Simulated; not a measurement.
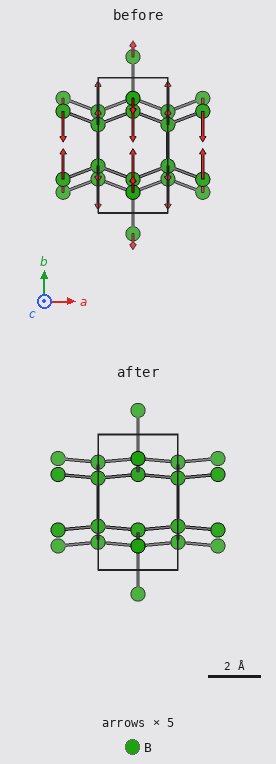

The structure of solid B (a generated structure, set up in Imm2) (coarse preliminary run) before (top) and after (bottom) a relaxation, at one scale. The red arrows give the displacements (the part carried along by the change of the cell is left out), 5 times their true length.

Style: ball-and-stick. Shown: the conventional cell (2 times the calculation's cell), along the c axis. Lengths and directions refer to the drawn axes.

These are results of an electronic-structure code, DFT PBE, scalar-relativistic, plane waves, PAW, not measurements.

Input file:
```yaml
crystal:
  lattice:
    - [-1.35626737, 2.6311771, 2.23623024]
    - [1.35626737, -2.6311771, 2.23623024]
    - [1.35626737, 2.6311771, -2.23623024]
  atoms:
    - { symbol: B, position: [0.01162965, 0.26300891, 0.74862074] }
    - { symbol: B, position: [0.51438816, 0.26300891, 0.25137926] }
    - { symbol: B, position: [0.25894715, 0.60570771, 0.65323944] }
    - { symbol: B, position: [0.95246827, 0.60570771, 0.34676056] }
basis:
  ecutwfc: 420
kpoints:
  mp_grid: { grid: [8, 8, 8] }
hamiltonian:
  xc: pbe
scf:
  occupations: { method: gaussian, width: 0.1 }
  lower_state_search: "off"
output:
  forces: true
  stress: true
  eigenvalues: true
relax:
  adjacent_minimum: "off"
  f_tol: 0.04
  max_steps: 70
  cell: { stress_tol: 0.4 }
```

Command:
```bash
dft run input.yaml --threads 1 --pin off --max-ram 2560MiB --backend cpu --events-out ev --progress --plain --runs-dir out
```

**Summarise the run.**

The largest moves relative to the cell, 0.25 Å, are those of B1 and B2. B1 goes along [0 3 −1]. The volume changes by +15.3 %, with a 2.713 → 3.104 Å (+14.4 %), b 5.262 → 5.267 Å (+0.1 %), c 4.472 → 4.503 Å (+0.7 %). Among the contacts that change: B1–B2 2.646 → 2.158 Å, B3–B4 1.613 → 1.871 Å, B1–B3 1.613 → 1.784 Å, B1–B4 1.613 → 1.662 Å. Bond angles that change, for instance: B4–B1–B4 114.5° → 138.0°, B2–B3–B4 108.7° → 94.9°, B3–B1–B4 120.9° → 110.8°. The space group stays Imm2 (No. 44). After 10 accepted moves (13 points after the start) the energy has fallen by 231 meV per atom. The largest force component goes from 0.18 to 0.0067 eV/Å. Pressure: 36.20 GPa at the start and −0.13 GPa at the end. The line search rejected the trial step at point 6 of the run, counted from 0. At 2 points the geometry stayed and the basis and grid were re-selected for the new cell (energy shift of 6.1 meV per atom at most each time).

The PBE cell relaxation behind this (4 atoms in its input) took 1.7 min (wall time) on one thread of Arm Neoverse N1, with a peak memory of 0.33 GiB. The host was shared, so the time is rough. The program was a development build.
